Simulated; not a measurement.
Consider LaSe.

```xyz
2
Lattice="3.6515 0.0000 0.0000 0.0000 3.6515 0.0000 0.0000 0.0000 3.6515" Properties=species:S:1:pos:R:3 pbc="T T T"
La    0.0000    0.0000    0.0000
Se    1.8258    1.8258    1.8258
```

Space group Pm-3m; a generated structure, not necessarily the stable one; computed without spin polarisation.

Level of theory: DFT PBEsol, scalar-relativistic, plane waves, PAW.

What will maps of the valence pseudo-density and electron localisation function show?

La–Se (3.16 Å): the density is about 0.18 e/Å³ at the midpoint; the ELF is about 0.15 at the midpoint (no localised pair shows between them).

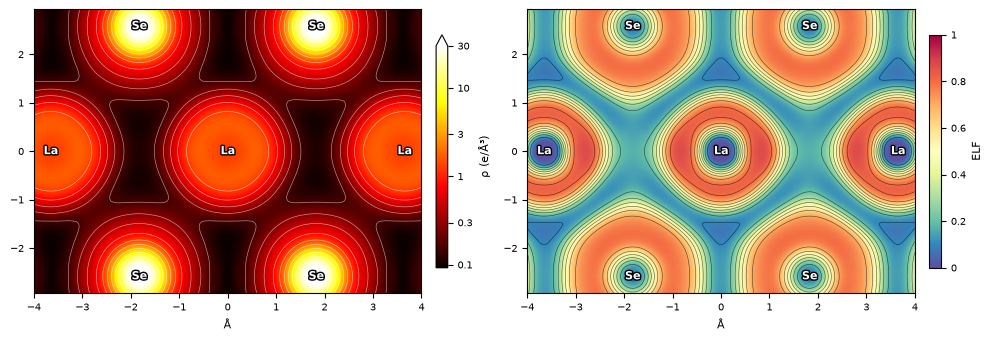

Computed valence pseudo-density and electron localisation function on the (110) plane of the conventional cell, in this order. 

In a PAW calculation such maps are meaningful between the atoms, not at the nuclei.

The PBEsol cell relaxation behind this (2 atoms in its input) took 6.3 s of wall time on 4 threads of Arm Neoverse V1, with a peak memory of 0.42 GiB. The host was shared, and the program was a development build.
